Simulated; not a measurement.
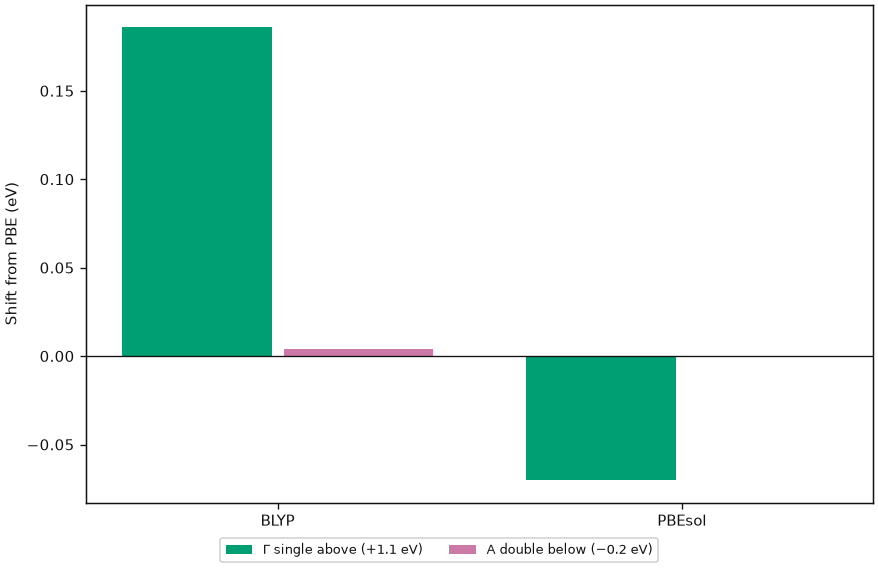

Levels near the Fermi level of CuO, space group P-6m2, 2 atoms in the cell (a = 2.836 Å, c = 2.768 Å (hexagonal axes)), a metal, by three methods on one cell, as shifts from PBE. Each level is counted from the Fermi level of its run and named by k point, degeneracy (spin aside) and side; the legend gives its PBE energy.

Which method departs most from PBE, and how?

BLYP: it moves Γ single above by +0.19 eV and A double below by 0.00 eV. At these levels the other method stays within 0.07 eV of PBE.

```csv
method,Γ single above (eV),A double below (eV)
BLYP,1.24,−0.18
PBE,1.05,−0.18
PBEsol,0.98,−0.18
```

Settings. BLYP: built-in PAW, 11×11×10 k mesh, 420 eV cutoff, Fermi-Dirac smearing of 0.05 eV. PBE: built-in PAW, 11×11×10 k mesh, 420 eV cutoff, Fermi-Dirac smearing of 0.05 eV. PBEsol: built-in PAW, 11×11×10 k mesh, 420 eV cutoff, Fermi-Dirac smearing of 0.05 eV. No run carries moments or holds spin-orbit coupling.

An odd number of electrons without spin polarisation forces a metal; a magnetic or distorted state may lie lower. The run has no spin polarisation, though such a crystal can be magnetic. Semilocal functionals often make such compounds metallic where correlation or magnetic order opens a gap, which also shifts bond lengths. BLYP and PBEsol: the PAW data sets were made with another functional. The usual form of CuO is monoclinic. The Fermi levels are those of this mesh and smearing.

Wall-clock times with 2 atoms in the input: PBE single point, 0.87 s on 2 threads of AMD EPYC 9R45 (Zen 5); BLYP band structure, 3.2 s on 2 threads of Arm Neoverse V2; PBEsol band structure, 3.6 s on 2 threads of Arm Neoverse V2. The times give a sense of scale, and aren't a controlled comparison. The hosts were shared, and the program was a development build.
